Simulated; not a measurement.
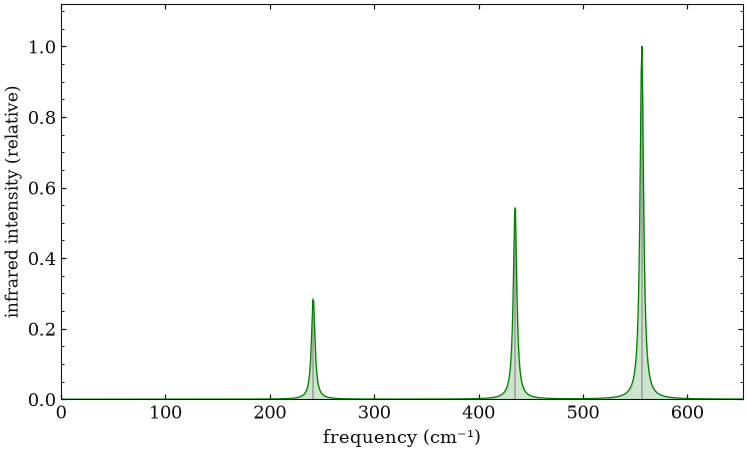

The picture above shows the infrared spectrum of the zone-centre phonons. Lines are broadened by Lorentzians of 4 cm⁻¹ full width; the spectrum is scaled to its strongest line. These are zero-field (TO) frequencies; inactive modes don't show.

How it was computed, with an electronic-structure code: perturbation theory at the zone centre of a relaxed insulator, optical modes (intensities summed over a level), dielectric tensors and Born charges, a negative frequency is imaginary, spin-unpolarised plane waves. Level: PBEsol.

For which of these solids was it computed?
A. C₃N₄, P6_3/m (No. 176), 6.1 Å³/atom
B. SnO₂, I4_1/amd (No. 141), 13.7 Å³/atom
C. CdF₂, Fm-3m (No. 225), 13.0 Å³/atom

Answer. B, SnO₂: strongest line at 556.4, highest clear line at 556.4 cm⁻¹. The others give: CdF₂, strongest line at 214.8, highest clear line at 214.8 cm⁻¹; C₃N₄, strongest line at 919.5, highest clear line at 1300.1 cm⁻¹.

For C₃N₄, limits of the calculation: empty bands loosely converged; reference bands not vouched for.

For SnO₂, limits of the calculation: empty bands loosely converged; reference bands not vouched for.

Timing: 3 timed runs behind this (PBEsol phonon) needed 23 s to 1.8 min of wall time each, on 2 threads of AMD EPYC 7R13 (Zen 3), plus one NVIDIA H100 GPU for 2 of the runs. The hosts were shared, so the times are rough. The program was a development build.
